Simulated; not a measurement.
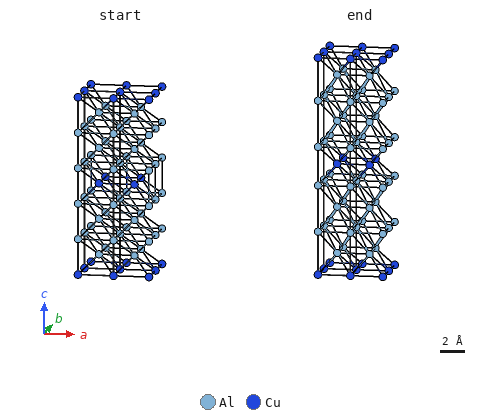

The structure of crystalline Al$_{4}$Cu (a generated structure, set up in I4/mmm) (coarse preliminary run) before (left) and after (right) a relaxation, at one scale.

A ball-and-stick model of the conventional cell (2 times the calculation's cell), repeated 2 × 2 × 1 with one cell outlined, seen slightly off an axis. Lengths and directions refer to the drawn axes.

All numbers below come from DFT PBE, scalar-relativistic, plane waves, PAW. (plane-wave cutoff 420 eV; k-point mesh 8 × 8 × 8; occupations gaussian; smearing width 0.1 eV; no spin polarisation; cell and atoms relaxed; force threshold 0.04 eV/Å; at most 70 steps)

> What changed between the two?

Over 9 accepted moves (12 points after the start) the energy falls by 142 meV per atom. The largest force component goes from 1.1 to 0.015 eV/Å. The pressure goes from 3.12 to 0.00 GPa. The line search rejected the trial step at point 6 of the run, counted from 0. The SCF was repeated twice at an unchanged geometry on a basis and grid sized afresh for the cell, which shifted the energy by 9.9 meV per atom at most. The largest moves relative to the cell, 0.21 Å, are those of Al atoms. Cu stays in place. The drawn cell changes as follows: a = b 3.111 → 2.840 Å (−8.7 %), c 15.554 → 19.016 Å (+22.3 %); the volume changes by +1.9 %. Near-neighbour distances that change, for instance: Al–Al 3.111 → 3.384 Å, Al–Al 3.111 → 2.840 Å, Cu–Cu 3.111 → 2.840 Å, Al–Al 2.694 → 2.888 Å. The space group stays I4/mmm (No. 139).

Run time: the PBE cell relaxation behind this (5 atoms in its input) needed 2 min on one thread of Intel Xeon at 2.7 GHz, with a peak memory of 0.43 GiB. Command: `dft run input.yaml --threads 1 --pin off --max-ram 2560MiB --backend cpu --events-out ev --progress --plain --runs-dir out`. The host was shared, and the program was a development build.
